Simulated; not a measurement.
## Run report: Ni$_{3}$Si, density-of-states calculation (part 2 of 2)

The same run, continued: Ni$_{3}$Si (Fmm2, 16 atoms in the cell); DFT PBE, scalar-relativistic, plane waves, PAW, no spin polarisation; cutoff 420 eV, 7×7×7 k-mesh, Gaussian smearing of 0.1 eV. The structure was made by swapping elements on the sites of another compound; it need not be a known phase. It belongs to a series of runs on one base structure; here: Ni and Si exchanged on 1 pairs of sites drawn at random in a supercell of the crystal, relaxed.

Geometry of the input (Å; fractional positions):
```
-3.6275  3.6276  3.3524
3.6275  -3.6276  3.3523
3.5818  3.5819  -3.3524
Si 0.0268  0.4884  0.5146
Si 0.4896  0.0257  0.5147
Ni 0.4968  0.4955  0.9917
Si 0.0169  0.0157  0.0319
Ni 0.5294  0.7736  0.7428
Ni 0.9698  0.2140  0.7428
Ni 0.0061  0.7515  0.2524
Ni 0.5015  0.2470  0.2524
Ni 0.7748  0.5283  0.7428
Ni 0.2151  0.9686  0.7428
Ni 0.2483  0.5003  0.2524
Ni 0.7527  0.0048  0.2524
Si 0.7297  0.7285  0.4577
Ni 0.2566  0.2554  0.5114
Ni 0.2603  0.7415  0.0012
Ni 0.7427  0.2591  0.0012
```

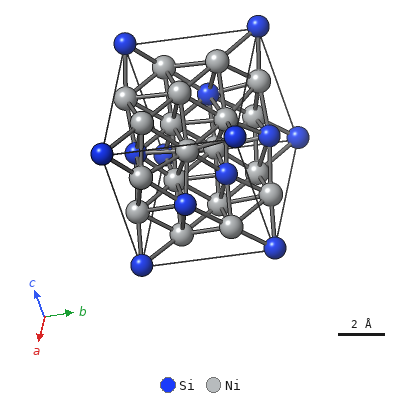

Fig. 1: The structure as given in the input (ball-and-stick view of the cell of the calculation, seen at an oblique angle). An atom can appear more than once, as a periodic image.

**Output, continued**
```
  k-point 2: bands = ["-85.9396", "-85.9361", "-85.9352", "-85.9331", "-85.9315", "-85.9282", "-85.9281", "-85.9254", "-85.7982", "-85.5630", "-85.5627", "-85.4059", "-46.4228", "-46.4080", "-46.4046", "-46.4025", "-46.4022", "-46.3922", "-46.3917", "-46.3884", "-46.3812", "-46.3761", "-46.3753", "-46.3696", "-46.3682", "-46.3552", "-46.3532", "-46.3307", "-46.3172", "-46.3010", "-46.2935", "-46.2824", "-46.2726", "-46.2493", "-46.2419", "-46.2368", "-46.2259", "-46.2017", "-46.0805", "-46.0268", "-46.0264", "-45.9852", "-45.9759", "-45.8885", "-45.8855", "-45.8515", "-45.8062", "-45.7668", "5.5204", "7.7328", "8.4969", "8.8829", "10.8256", "10.9000", "10.9108", "11.1983", "12.0139", "12.1276", "12.8379", "12.9154", "12.9493", "13.1018", "13.3040", "13.6355", "13.7493", "13.7637", "13.7743", "13.9745", "14.0744", "14.0821", "14.2228", "14.2550", "14.3799", "14.4557", "14.4762", "14.4896", "14.6103", "14.6715", "14.7422", "14.7948", "14.7980", "15.0687", "15.0960", "15.1047", "15.3424", "15.4789", "15.5117", "15.5333", "15.5411", "15.6158", "15.6333", "15.6776", "15.6897", "15.7415", "15.7930", "15.9102", "15.9166", "15.9983", "16.0580", "16.0782", "16.1260", "16.1289", "16.2396", "16.2728", "16.3087", "16.3923", "16.5898", "16.6213", "16.7191", "16.7682", "16.8666", "16.9146", "16.9243", "17.0202", "17.2225", "17.3482", "17.5054", "17.7053", "18.0124", "18.0336", "18.1226", "18.3555", "18.8147", "19.3519"]
  k-point 171: bands = ["-85.9396", "-85.9364", "-85.9345", "-85.9336", "-85.9304", "-85.9298", "-85.9275", "-85.9252", "-85.7982", "-85.5630", "-85.5627", "-85.4059", "-46.4222", "-46.4090", "-46.4073", "-46.4008", "-46.3966", "-46.3952", "-46.3901", "-46.3857", "-46.3849", "-46.3798", "-46.3760", "-46.3693", "-46.3681", "-46.3598", "-46.3417", "-46.3348", "-46.3232", "-46.3026", "-46.2895", "-46.2772", "-46.2611", "-46.2543", "-46.2484", "-46.2414", "-46.2277", "-46.1976", "-46.0815", "-46.0265", "-46.0255", "-45.9854", "-45.9756", "-45.8880", "-45.8859", "-45.8514", "-45.8066", "-45.7668", "5.7953", "7.4240", "7.8637", "9.0424", "10.6109", "11.2107", "11.3676", "11.4959", "12.1070", "12.3270", "12.6471", "12.8286", "13.1138", "13.2111", "13.2373", "13.4440", "13.5502", "13.7723", "13.8222", "13.9137", "13.9991", "14.1334", "14.2319", "14.2553", "14.3445", "14.3912", "14.5120", "14.5359", "14.5836", "14.7176", "14.7641", "14.7867", "14.9001", "14.9566", "15.0204", "15.1341", "15.1961", "15.3016", "15.3520", "15.4381", "15.5319", "15.5991", "15.6187", "15.7146", "15.7521", "15.8433", "15.8523", "15.8970", "15.9661", "15.9885", "16.0561", "16.1370", "16.1696", "16.2457", "16.2676", "16.4096", "16.4823", "16.5154", "16.6293", "16.6922", "16.7013", "16.8314", "16.8653", "16.9012", "16.9653", "17.1265", "17.2263", "17.3910", "17.5693", "17.6912", "17.7218", "18.0751", "18.3066", "18.5520", "18.7418", "19.2135"]
--- Löwdin populations: 16 sites ---
  site symbol       q [e]
     0     Si      4.3743
     1     Si      4.3743
     2     Ni     17.7720
     3     Si      4.3990
     4     Ni     17.6345
     5     Ni     17.6345
     6     Ni     17.6248
     7     Ni     17.6248
     8     Ni     17.6345
     9     Ni     17.6345
    10     Ni     17.6248
    11     Ni     17.6248
    12     Si      4.3527
    13     Ni     17.6498
    14     Ni     17.6947
    15     Ni     17.6946
  spilling = 0.011427 (of n_electrons = 232.000000)
```

**File populations.tsv**
```
# site	symbol	l	j	q
# orbitals = lowdin
# n_electrons = 232.000000
# spilling = 0.011427
0	Si	0_3S	-	1.395622
0	Si	1_3P	-	2.978671
1	Si	0_3S	-	1.395643
1	Si	1_3P	-	2.978694
2	Ni	0_3S	-	1.994667
2	Ni	0_4S	-	0.866317
2	Ni	1_3P	-	5.996834
2	Ni	2_3D	-	8.914215
3	Si	0_3S	-	1.408246
3	Si	1_3P	-	2.990776
4	Ni	0_3S	-	1.992154
4	Ni	0_4S	-	0.721939
4	Ni	1_3P	-	5.996124
4	Ni	2_3D	-	8.924316
5	Ni	0_3S	-	1.992154
5	Ni	0_4S	-	0.721941
5	Ni	1_3P	-	5.996124
5	Ni	2_3D	-	8.924314
6	Ni	0_3S	-	1.991678
6	Ni	0_4S	-	0.712297
6	Ni	1_3P	-	5.995881
6	Ni	2_3D	-	8.924988
7	Ni	0_3S	-	1.991678
7	Ni	0_4S	-	0.712300
7	Ni	1_3P	-	5.995881
7	Ni	2_3D	-	8.924984
8	Ni	0_3S	-	1.992153
8	Ni	0_4S	-	0.721904
8	Ni	1_3P	-	5.996124
8	Ni	2_3D	-	8.924327
9	Ni	0_3S	-	1.992153
9	Ni	0_4S	-	0.721910
9	Ni	1_3P	-	5.996124
9	Ni	2_3D	-	8.924324
10	Ni	0_3S	-	1.991677
10	Ni	0_4S	-	0.712296
10	Ni	1_3P	-	5.995880
10	Ni	2_3D	-	8.924985
11	Ni	0_3S	-	1.991676
11	Ni	0_4S	-	0.712291
11	Ni	1_3P	-	5.995880
11	Ni	2_3D	-	8.924991
12	Si	0_3S	-	1.337596
12	Si	1_3P	-	3.015122
13	Ni	0_3S	-	1.991912
13	Ni	0_4S	-	0.723807
13	Ni	1_3P	-	5.995754
13	Ni	2_3D	-	8.938375
14	Ni	0_3S	-	1.994087
14	Ni	0_4S	-	0.789012
14	Ni	1_3P	-	5.996950
14	Ni	2_3D	-	8.914635
15	Ni	0_3S	-	1.994085
15	Ni	0_4S	-	0.788897
15	Ni	1_3P	-	5.996949
15	Ni	2_3D	-	8.914677
```

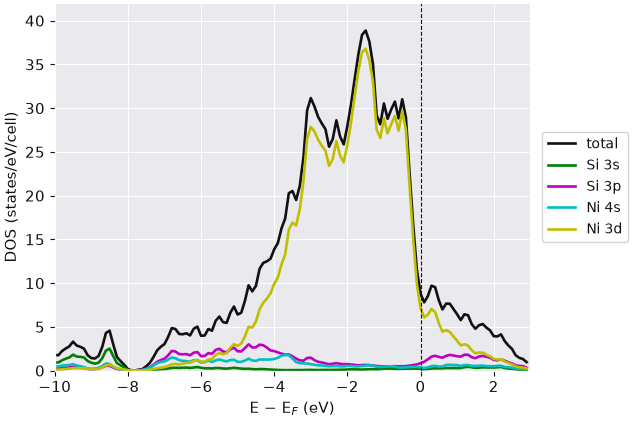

Fig. 2: Density of states (projected on Löwdin-orthogonalised atomic shells), with energies from the Fermi level. There are states at the Fermi level: a metal at this level of theory.

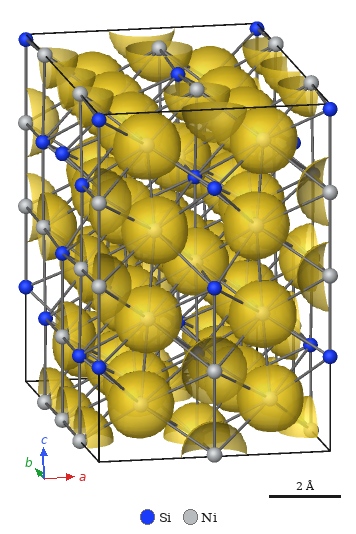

Fig. 3: Isosurface of the valence electron density at 0.5 e/Å³ (yellow), seen slightly off an axis. Sticks mark near contacts. The outline is the cell set on symmetry axes. At this value the density breaks into separate islands; it holds about 80 % of the electrons treated as valence (semicore included). It is pinched off along the Si–Ni (2.36 Å), Ni–Ni (2.42 Å), Si–Ni (2.42 Å) and Si–Ni (2.47 Å) contacts. On the grid the lowest density along these lines, outside the cores, is 0.43 e/Å³ (Si–Ni, 2.36 Å), 0.36 e/Å³ (Ni–Ni, 2.42 Å), 0.39 e/Å³ (Si–Ni, 2.42 Å) and 0.37 e/Å³ (Si–Ni, 2.47 Å). In a PAW calculation such maps are meaningful between the atoms, not at the nuclei.

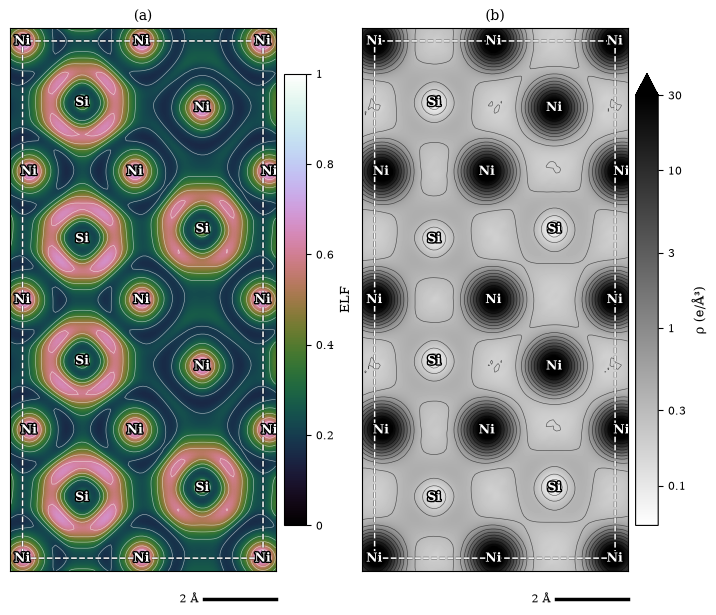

Fig. 4: (a) electron localisation function; (b) valence electron density on the (011) plane of the conventional cell. The section cuts through Si and Ni sites. Si–Ni (2.38 Å): ρ at the midpoint is about 0.42 e/Å³; the ELF is about 0.45 at the midpoint. Si–Ni (2.40 Å): ρ is about 0.41 e/Å³ halfway; the ELF is about 0.45 at the midpoint. Si–Ni (2.47 Å): ρ is about 0.36 e/Å³ halfway; the ELF is about 0.40 at the midpoint. Ni–Ni (2.51 Å): the density is about 0.32 e/Å³ at the midpoint; the ELF is about 0.25 at the midpoint; no localised pair between them. Ni–Ni (2.59 Å): ρ at the midpoint is about 0.27 e/Å³; the ELF is about 0.25 at the midpoint (no shared electron pair). Away from the nuclei the density in this plane falls to 0.16 e/Å³ at its lowest. The strong features right at Ni lie inside the PAW spheres (semicore, d or f shells) and say nothing about bonding.

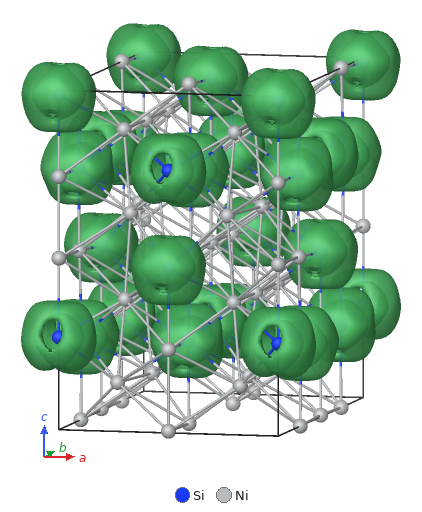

Fig. 5: Isosurface of the ELF at 0.55 (green), seen slightly off an axis. Core shells and regions of very low density are left out. Sticks mark near contacts. The outline is the cell set on symmetry axes. Along the contacts the grid gives the following. Si–Ni (2.36 Å): the ELF is about 0.45 at the midpoint. Ni–Ni (2.42 Å): the ELF is about 0.25 at the midpoint; no localised pair between them.

**Results in brief**

```csv
quantity,value
outcome,converged
space group (tolerance 0.01 Å),Fmm2 (42)
electrons treated,232
free energy,−72626.0556 eV
Fermi energy,17.373 eV
gap on the k-point mesh,none (metallic)
pressure,0.08 GPa
largest force (length of the vector),0.016 eV/Å
hardware,"4 threads of Arm Neoverse V1, 24 GiB of memory available, shared host"
wall time,3.9 min (CPU time 16 min)
peak memory,2.9 GiB
```

The run has no spin polarisation, so a magnetic state may lie lower.
